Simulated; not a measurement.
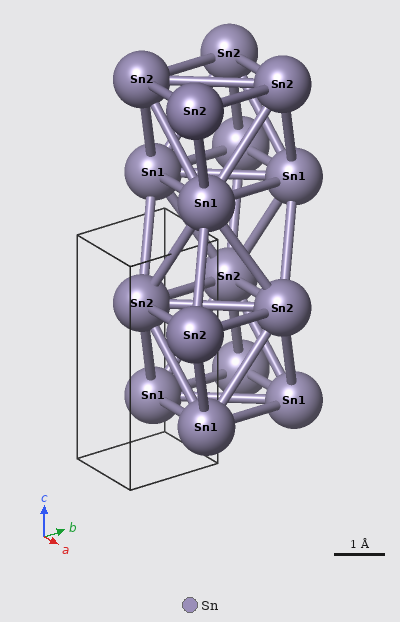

Fig. 1: The starting structure (ball-and-stick view of the cell of the calculation, repeated 2 × 2 × 2, seen slightly off an axis; atoms are numbered from 1 in the order of the input).

Geometry relaxation, with input and output: Sn

System: Sn (P6₃/mmc, 2 atoms in the cell).
Method: DFT, PBE, PAW with the program's default frozen-core files, scalar-relativistic, no spin polarisation.

The structure was built on a prototype by a generator; it need not be a known phase. Its volume is 0.60 times that of the source entry. It belongs to a series of runs on one base structure; here: hcp relaxed under pressure, PAW files. Figures and captions count atoms from 1; the log counts them from 0 in places.

## Log
```
Engine: dft, aarch64-unknown-linux-gnu
Pseudopotentials: kind: paw
Pseudopotential: Sn, paw, valence charge 14, recommended cutoff 420 eV (normal), Sn.paw
Functional definition: PBE
  parameter kappa = 0.804
  parameter beta = 0.06672455060314922
  exchange = pbe_x(kappa = kappa, mu = beta*pi^2/3)
  correlation = pbe_c(beta = beta)
Crystal: 2 atoms, lattice volume = 32.895 Å³
Basis set: ecut = 420 eV, 639 PW (Γ), exchange–correlation on 40×40×64 points (8 copies of the dense FFT grid, shifted against one another)
Bands: 18, of which v1, the nominal top of the filled ones, is band 14 counted from 1 (13 counted from 0)
Symmetry: 24 space group operations
Space group: P63/mmc (ITA 194), of the structure as read, at distance tolerance 3.2e-5 Å
k-points: 135 of 1800
Non-local potential: Sn, projectors of the file, l = 0: 2, l = 1: 2, l = 2: 2, l = 3: 2
PAW form: soft (Blöchl's): semilocal exchange-correlation on the pseudo side does not see the compensation charge
PAW one-centre angular grid: Sn, 590 points (default); XC on 64 Gauss nodes
Initial density: superposition of atomic densities (neutral atoms: chi_scale 0, normalization atom), corrected by the library's trained network
Initial wavefunctions: pseudopotential atomic-orbital guess
Functional: x = pbe(κ = 0.804, μ = 0.2195149727645171), c = pbe(β = 0.06672455060314922)
SCF iter   1: F=—  HF=-12044.635458 eV  |F-HF|=—  |Δ(HF+E_count)|=         —  Δρ=4.38e-3  dr2=4.08e-3  ethr=1.77e-3  ⟨swp⟩=5.9  Hψ=11922  notcnv=0
preconditioner: auto → none  [metal: Δε(μ)=0.040 eV  Ē_g=22.384 eV  σ=0.080 eV  W_gap=0.12  n_scr=8 (ndim 8)  ℏωp=34.3 eV  f_vac=0.000  D(μ)=0.68/eV (n_scr^D=2)  sad-step TF]
SCF iter   2: F=—  HF=-12044.633881 eV  |F-HF|=—  |Δ(HF+E_count)|=   1.58e-3  Δρ=2.88e-3  dr2=1.91e-3  ethr=1.46e-5  ⟨swp⟩=1.3  Hψ=3559  notcnv=0
SCF iter   3: F=—  HF=-12044.633969 eV  |F-HF|=—  |Δ(HF+E_count)|=   8.78e-5  Δρ=1.06e-3  dr2=2.38e-4  ethr=6.81e-6  ⟨swp⟩=2.0  Hψ=4278  notcnv=0
SCF iter   4: F=—  HF=-12044.633836 eV  |F-HF|=—  |Δ(HF+E_count)|=   1.33e-4  Δρ=5.21e-4  dr2=5.36e-5  ethr=8.52e-7  ⟨swp⟩=2.9  Hψ=4456  notcnv=0
SCF iter   5: F=—  HF=-12044.633806 eV  |F-HF|=—  |Δ(HF+E_count)|=   2.95e-5  Δρ=2.58e-4  dr2=1.50e-5  ethr=1.91e-7  ⟨swp⟩=2.0  Hψ=4291  notcnv=0
SCF iter   6: F=—  HF=-12044.633797 eV  |F-HF|=—  |Δ(HF+E_count)|=   8.89e-6  Δρ=8.53e-5  dr2=1.63e-6  ethr=5.36e-8  ⟨swp⟩=2.0  Hψ=3793  notcnv=0
SCF iter   7: F=-12044.633796 eV  HF=-12044.633796 eV  |F-HF|=4.99e-8  |Δ(HF+E_count)|=   1.10e-6  Δρ=1.34e-5  dr2=3.96e-8  ethr=3.57e-10  ⟨swp⟩=4.5  Hψ=10493  notcnv=0
SCF 1 converged in 7 iterations: F = -12044.633796 eV  dr2 = 3.96e-8
  greatest PAW one-centre occupation: 0.991 electrons in one spin orbital (limit 2), on the Sn atom at site 1 (counted from 0), in its partial waves of l = 2
relax step   1: F+E_penalty+E_count = -12044.63379619 eV  Δ(F+E_penalty+E_count) = +0.000e0 eV  max|allowed force component| = 1.480e-16 eV/Å  Δτ_max = 0.0000 Å  P = +86.294 GPa  Ω = 32.895 Å³  (7 SCF iters, dr2 threshold 1.00e-7 eV, accepted)
Crystal: 2 atoms, lattice volume = 32.533 Å³
Basis set: ecut = 420 eV, 627 PW (Γ), exchange–correlation on 40×40×64 points (8 copies of the dense FFT grid, shifted against one another)
Initial density: handed on by an earlier stage of this run
Initial wavefunctions: those handed on with the density
iter 1 solved again at ethr=4.40e-7 eV; its pass at ethr=3.10e-3 eV (dr2=1.23e-4 eV) is discarded
SCF iter   1: F=—  HF=-12044.433615 eV  |F-HF|=—  |Δ(HF+E_count)|=         —  Δρ=6.16e-4  dr2=1.05e-4  ethr=4.40e-7  ⟨swp⟩=3.1  Hψ=15232  notcnv=0
preconditioner: auto → none  [metal: Δε(μ)=0.030 eV  Ē_g=22.486 eV  σ=0.080 eV  W_gap=0.09  n_scr=8 (ndim 8)  ℏωp=34.4 eV  f_vac=0.000  D(μ)=0.69/eV (n_scr^D=2)]
SCF iter   2: F=—  HF=-12044.433597 eV  |F-HF|=—  |Δ(HF+E_count)|=   1.79e-5  Δρ=2.80e-4  dr2=1.67e-5  ethr=3.75e-7  ⟨swp⟩=1.8  Hψ=3288  notcnv=0
SCF iter   3: F=—  HF=-12044.433596 eV  |F-HF|=—  |Δ(HF+E_count)|=   9.60e-7  Δρ=3.67e-5  dr2=2.43e-7  ethr=5.95e-8  ⟨swp⟩=2.3  Hψ=3127  notcnv=0
SCF iter   4: F=-12044.433596 eV  HF=-12044.433596 eV  |F-HF|=2.47e-9  |Δ(HF+E_count)|=   9.59e-8  Δρ=8.37e-6  dr2=1.02e-8  ethr=7.14e-10  ⟨swp⟩=5.7  Hψ=10066  notcnv=0
SCF 2 converged in 4 iterations: F = -12044.433596 eV  dr2 = 1.02e-8
relax step   2: F+E_penalty+E_count = -12044.43359626 eV  Δ(F+E_penalty+E_count) = +2.002e-1 eV  max|allowed force component| = 1.850e-16 eV/Å  Δτ_max = 0.0000 Å  P = +90.606 GPa  Ω = 32.533 Å³  energy of the carried Pulay correction = +3.600e-4 eV  (4 SCF iters, dr2 threshold 2.00e-7 eV, rejected (line search))
Crystal: 2 atoms, lattice volume = 32.830 Å³
iter 1 solved again at ethr=2.29e-7 eV; its pass at ethr=3.10e-3 eV (dr2=6.40e-5 eV) is discarded
SCF iter   1: F=—  HF=-12044.598948 eV  |F-HF|=—  |Δ(HF+E_count)|=         —  Δρ=4.46e-4  dr2=5.56e-5  ethr=2.29e-7  ⟨swp⟩=3.0  Hψ=14514  notcnv=0
preconditioner: auto → none  [metal: Δε(μ)=0.016 eV  Ē_g=22.441 eV  σ=0.080 eV  W_gap=0.05  n_scr=8 (ndim 8)  ℏωp=34.3 eV  f_vac=0.000  D(μ)=0.68/eV (n_scr^D=2)]
SCF iter   2: F=—  HF=-12044.598938 eV  |F-HF|=—  |Δ(HF+E_count)|=   9.14e-6  Δρ=2.04e-4  dr2=8.61e-6  ethr=1.99e-7  ⟨swp⟩=2.0  Hψ=4083  notcnv=0
SCF iter   3: F=—  HF=-12044.598936 eV  |F-HF|=—  |Δ(HF+E_count)|=   2.71e-6  Δρ=3.00e-5  dr2=1.95e-7  ethr=3.07e-8  ⟨swp⟩=2.3  Hψ=2969  notcnv=0
SCF iter   4: F=—  HF=-12044.598937 eV  |F-HF|=—  |Δ(HF+E_count)|=   1.52e-6  Δρ=6.22e-6  dr2=5.66e-9  ethr=6.97e-10  ⟨swp⟩=2.0  Hψ=4293  notcnv=0
SCF iter   5: F=—  HF=-12044.598937 eV  |F-HF|=—  |Δ(HF+E_count)|=   3.53e-9  Δρ=3.43e-7  dr2=1.56e-11  ethr=2.02e-11  ⟨swp⟩=3.0  Hψ=4421  notcnv=0
SCF iter   6: F=-12044.598937 eV  HF=-12044.598937 eV  |F-HF|=0.00e0  |Δ(HF+E_count)|=  1.82e-11  Δρ=3.82e-8  dr2=2.58e-13  ethr=1.00e-12  ⟨swp⟩=5.7  Hψ=9683  notcnv=0
SCF 3 converged in 6 iterations: F = -12044.598937 eV  dr2 = 2.58e-13
relax step   3: F+E_penalty+E_count = -12044.59893721 eV  Δ(F+E_penalty+E_count) = +3.486e-2 eV  max|allowed force component| = 1.480e-16 eV/Å  Δτ_max = 0.0000 Å  P = +87.067 GPa  Ω = 32.830 Å³  energy of the carried Pulay correction = +6.351e-5 eV  (6 SCF iters, accepted)
Crystal: 2 atoms, lattice volume = 32.835 Å³
iter 1 solved again at ethr=6.84e-10 eV; its pass at ethr=3.10e-3 eV (dr2=1.92e-7 eV) is discarded
SCF iter   1: F=—  HF=-12044.601659 eV  |F-HF|=—  |Δ(HF+E_count)|=         —  Δρ=3.32e-5  dr2=3.07e-7  ethr=6.84e-10  ⟨swp⟩=3.1  Hψ=14468  notcnv=0
preconditioner: auto → none  [metal: Δε(μ)=0.026 eV  Ē_g=22.435 eV  σ=0.080 eV  W_gap=0.08  n_scr=8 (ndim 8)  ℏωp=34.3 eV  f_vac=0.000  D(μ)=0.68/eV (n_scr^D=2)]
SCF iter   2: F=-12044.601662 eV  HF=-12044.601662 eV  |F-HF|=2.99e-9  |Δ(HF+E_count)|=   2.96e-6  Δρ=1.51e-5  dr2=4.97e-8  ethr=5.18e-10  ⟨swp⟩=3.6  Hψ=9207  notcnv=0
SCF 4 converged in 2 iterations: F = -12044.601662 eV  dr2 = 4.97e-8
relax step   4: F+E_penalty+E_count = -12044.60166232 eV  Δ(F+E_penalty+E_count) = -2.725e-3 eV  max|allowed force component| = 1.850e-16 eV/Å  Δτ_max = 0.0000 Å  P = +87.016 GPa  Ω = 32.835 Å³  energy of the carried Pulay correction = +5.797e-5 eV  (2 SCF iters, dr2 threshold 1.45e-7 eV, accepted)
Initial wavefunctions: pseudopotential atomic-orbital guess (no wavefunctions were taken with the density)
iter 1 solved again at ethr=1.67e-7 eV; its pass at ethr=3.10e-3 eV (dr2=4.67e-5 eV) is discarded
SCF iter   1: F=—  HF=-12044.601603 eV  |F-HF|=—  |Δ(HF+E_count)|=         —  Δρ=1.60e-5  dr2=4.76e-8  ethr=1.67e-7  ⟨swp⟩=2.7  Hψ=17451  notcnv=0
SCF iter   2: F=—  HF=-12044.601606 eV  |F-HF|=—  |Δ(HF+E_count)|=   3.07e-6  Δρ=7.76e-6  dr2=9.41e-9  ethr=1.70e-10  ⟨swp⟩=2.6  Hψ=3905  notcnv=0
SCF iter   3: F=—  HF=-12044.601606 eV  |F-HF|=—  |Δ(HF+E_count)|=   3.31e-9  Δρ=6.33e-7  dr2=4.11e-11  ethr=3.36e-11  ⟨swp⟩=1.5  Hψ=2792  notcnv=0
SCF iter   4: F=-12044.601606 eV  HF=-12044.601606 eV  |F-HF|=0.00e0  |Δ(HF+E_count)|=  2.36e-11  Δρ=6.21e-8  dr2=9.21e-13  ethr=1.00e-12  ⟨swp⟩=6.7  Hψ=10988  notcnv=0
SCF 5 converged in 4 iterations: F = -12044.601606 eV  dr2 = 9.21e-13
relax step   5: F+E_penalty+E_count = -12044.60160596 eV  Δ(F+E_penalty+E_count) = +5.636e-5 eV  max|allowed force component| = 9.252e-17 eV/Å  Δτ_max = 0.0000 Å  P = +87.017 GPa  Ω = 32.835 Å³  stress off target by 2.01e-2 GPa  SCF on the basis re-selected at this cell (its energy is not comparable with the rows above)  (4 SCF iters)
```

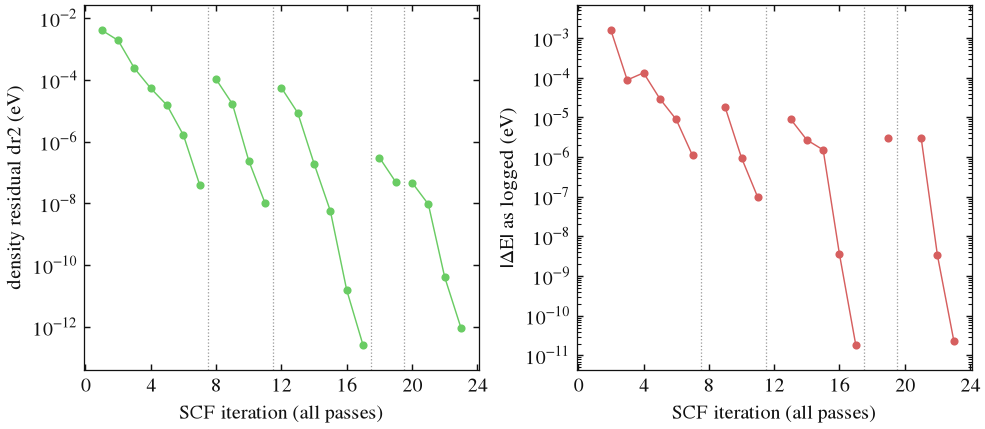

Fig. 2: Convergence of the self-consistent field: density residual dr2 and size of the energy change against the SCF iteration. The dotted lines part the SCF passes of the relaxation: geometry steps, rejected trials and re-solves on a re-selected basis. The 5 passes take 2 to 7 iterations each, 23 in all.

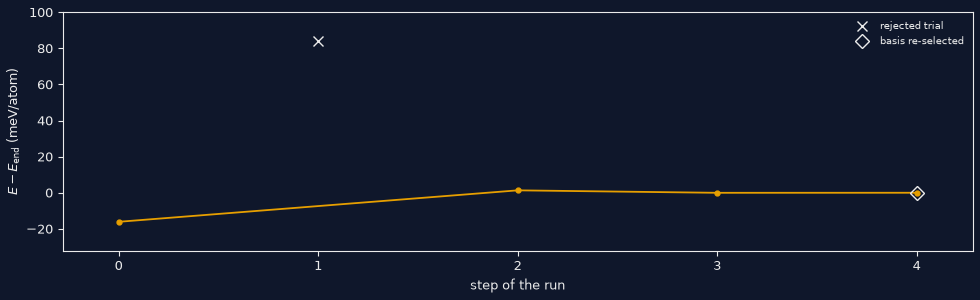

Fig. 3: Progress of the relaxation, step by step (the first geometry is step 0 here and step 1 in the log). The energy rises by 16.1 meV per atom in 3 geometry steps. All forces vanish by symmetry, so only the cell relaxes. The pressure goes from 86.29 to 87.02 GPa. The line search rejected the trial step at point 1 (counted from 0) and went back. No atom moves by more than 0.005 Å relative to the cell. A last SCF at the same geometry on a re-selected plane-wave basis shifts the energy by +0.0 meV per atom.

```
basis re-selected at this cell: Δ(F+E_penalty+E_count) = +5.636e-5 eV, ΔP = +0.001 GPa vs the last step (what re-selecting the basis moved, of the pressure what is left beyond the Pulay correction that the steps carried, after the strain that the cell walked since its last selection, with what the two solves' SCF thresholds leave and, on support functions, any second-order correction that the steps lacked; it is no measure of the basis error at this ecutwfc). This SCF's stress stands 2.01e-2 GPa from its target on what of the cell is left free (relax.cell.stress_tol is 4.40e-2 GPa) and its largest allowed force component is 9.25e-17 eV/Å (relax.f_tol is 5.00e-3 eV/Å): within both
SCF converged after 4 iterations
Free energy (F): -12044.601606 eV
Harris-Foulkes:  -12044.601606 eV  (|F-HF|=0.00e0)
Internal energy: -12044.587373 eV  (E = F + TS)
E sigma→0 (E₀):  -12044.594489 eV
Entropy (-TS):   -0.014233 eV (-7.117 meV/atom)
Fermi energy:    20.661608 eV
--- Per-component energies (eV) ---
  E_band       = 82.197984
  E_kinetic    = 394.146430
  E_local      = -907.880228  (includes V_loc(G=0)·N_el)
  E_nonlocal   = -62.915512
  E_hartree    = 786.907892
  E_xc         = -774.793145
  E_vxc        = -205.021313  (∫ρ·V_xc dr)
  E_paw        = -8272.833060  (= ΣΔE_a)
  E_vpaw       = -709.947124  (= ΣTr[D̂ρ^β])
  E_aug_tail   = -0.000001  (compensation charges beyond the density's cutoff)
  E_ewald      = -3207.219749
  E_smearing   = -0.014233  (= −TS)
  E_closure    = 0.000000  (closes the sum)
  Σ components = -12044.601606   (vs F -12044.601606, Δ=0.00e0)
--- Forces (eV/Å), atoms counted from 1 ---
  atom   1  Sn    -0.00000000    -0.00000000     0.00000000
  atom   2  Sn     0.00000000     0.00000000     0.00000000
  max |Σ_I F_I| component: 1.85e-17 eV/Å
--- Stress (GPa, compression-positive) ---
       87.020081      -0.000000       0.000000
        0.000000      87.020081       0.000000
        0.000000       0.000000      87.011596
  P = ⅓ Tr σ = 87.0173 GPa (870.173 kbar)
--- Band table (eV; the first three rows and the last of 135) ---
  k-point 0: bands = ["-2.0332", "-1.8666", "-1.8155", "-1.8155", "-1.7538", "-1.7538", "-1.6366", "-1.6366", "-1.2368", "-1.2368", "4.6135", "12.5626", "12.8129", "29.5800", "29.5800", "30.6466", "32.0162", "32.0505"]
  k-point 1: bands = ["-2.0241", "-1.8693", "-1.8307", "-1.8307", "-1.7636", "-1.7636", "-1.6037", "-1.6037", "-1.2444", "-1.2444", "4.7344", "10.7916", "14.8101", "29.6859", "29.6859", "30.6271", "30.6847", "31.8882"]
  k-point 2: bands = ["-1.9991", "-1.8790", "-1.8525", "-1.8525", "-1.7892", "-1.7892", "-1.5317", "-1.5317", "-1.2687", "-1.2687", "5.1007", "9.1412", "17.1367", "28.0053", "29.9973", "29.9973", "30.6330", "31.5729"]
  k-point 134: bands = ["-1.9889", "-1.9889", "-1.7263", "-1.7263", "-1.5786", "-1.5786", "-1.5372", "-1.5372", "-1.2205", "-1.2205", "15.4805", "15.4805", "15.7601", "15.7601", "16.8832", "16.8832", "28.4543", "28.4543"]
--- Relaxed structure (4 steps of the walk, 3 accepted, 1 SCFs on fresh bases) ---
  F+E_penalty+E_count = -12044.60160596 eV   max|allowed force component| = 9.252e-17 eV/Å   (the final SCF, on the basis selected at the relaxed cell)
  cell:  # Å, volume = 32.8346 Å³
    - [2.855241828633023, -2.8797446070260136e-11, 0.0]
    - [-1.4276209142915721, 2.472711957558532, 0.0]
    - [0.0, 0.0, 4.650670062484056]
  atoms:
    - { symbol: Sn, position: [0.3333333333333333, 0.6666666666666666, 0.25] }
    - { symbol: Sn, position: [0.6666666666666667, 0.3333333333333333, 0.7500000000000002] }
```

## Trajectory as extended XYZ (Å, eV, eV/Å), 5 frames, from step=1 to step=5
```
2
Lattice="2.8622 0.0000 0.0000 -1.4311 2.4787 0.0000 0.0000 0.0000 4.6367" Properties=species:S:1:pos:R:3:forces:R:3 step=1 energy=-12044.63380 pressure_GPa=86.29
Sn    0.0000    1.6525    1.1592    0.0000   0.0000   0.0000
Sn    1.4311    0.8262    3.4775    0.0000   0.0000   0.0000
2
Lattice="2.8402 0.0000 0.0000 -1.4201 2.4597 0.0000 0.0000 0.0000 4.6569" Properties=species:S:1:pos:R:3:forces:R:3 step=2 energy=-12044.43360 pressure_GPa=90.61 accepted=F
Sn    0.0000    1.6398    1.1642    0.0000   0.0000   0.0000
Sn    1.4201    0.8199    3.4927    0.0000   0.0000   0.0000
2
Lattice="2.8559 0.0000 0.0000 -1.4280 2.4733 0.0000 0.0000 0.0000 4.6477" Properties=species:S:1:pos:R:3:forces:R:3 step=3 energy=-12044.59894 pressure_GPa=87.07
Sn    0.0000    1.6489    1.1619    0.0000   0.0000   0.0000
Sn    1.4280    0.8244    3.4857    0.0000   0.0000   0.0000
2
Lattice="2.8552 0.0000 0.0000 -1.4276 2.4727 0.0000 0.0000 0.0000 4.6507" Properties=species:S:1:pos:R:3:forces:R:3 step=4 energy=-12044.60166 pressure_GPa=87.02
Sn    0.0000    1.6485    1.1627    0.0000   0.0000   0.0000
Sn    1.4276    0.8242    3.4880    0.0000   0.0000   0.0000
2
Lattice="2.8552 0.0000 0.0000 -1.4276 2.4727 0.0000 0.0000 0.0000 4.6507" Properties=species:S:1:pos:R:3:forces:R:3 step=5 energy=-12044.60161 pressure_GPa=87.02
Sn    0.0000    1.6485    1.1627    0.0000   0.0000   0.0000
Sn    1.4276    0.8242    3.4880    0.0000   0.0000   0.0000
```

The run was set up as follows.

## The input
```yaml
crystal:
  lattice:
    - [2.8621719579, 0.0, 0.0]
    - [-1.4310859789, 2.4787136255, 0.0]
    - [0.0, 0.0, 4.6367185718]
  atoms:
    - { symbol: Sn, position: [0.3333333333, 0.6666666667, 0.25] }
    - { symbol: Sn, position: [0.6666666667, 0.3333333333, 0.75] }
kpoints:
  mp_grid: { grid: [15, 15, 8] }
scf:
  occupations: { method: fermi_dirac, width: 0.08 }
hamiltonian:
  xc: pbe
  pseudopotentials: { kind: paw }
output:
  forces: true
  stress: true
  eigenvalues: true
relax:
  f_tol: 0.005
  max_steps: 40
  cell: { p_target: 87.0, stress_tol: 0.044 }
```

Run as:
```bash
dft run input.yaml --threads 1 --pin off --max-ram 3584MiB --backend cpu --events-out ev --progress --plain --runs-dir out
```

## Summary

| quantity | value |
| --- | --- |
| outcome | converged |
| space group (tolerance 0.01 Å) | P6₃/mmc (194) |
| electrons treated | 28 |
| free energy | −12044.6016 eV |
| Fermi energy | 20.662 eV |
| pressure | 87.02 GPa |
| final volume | 32.83 Å³ |
| largest force (length of the vector) at the end | under 0.001 eV/Å |
| final cell | a = 2.855 Å, b = 2.855 Å, c = 4.651 Å, α = 90.00°, β = 90.00°, γ = 120.00° |
| hardware | 1 thread of Arm Neoverse V2, 112 GiB of memory available, shared host |
| wall time | 19 s |
| peak memory | 0.35 GiB |

## Remarks

The cell was relaxed to the target pressure of the input; what is minimised is then the enthalpy E + pV.
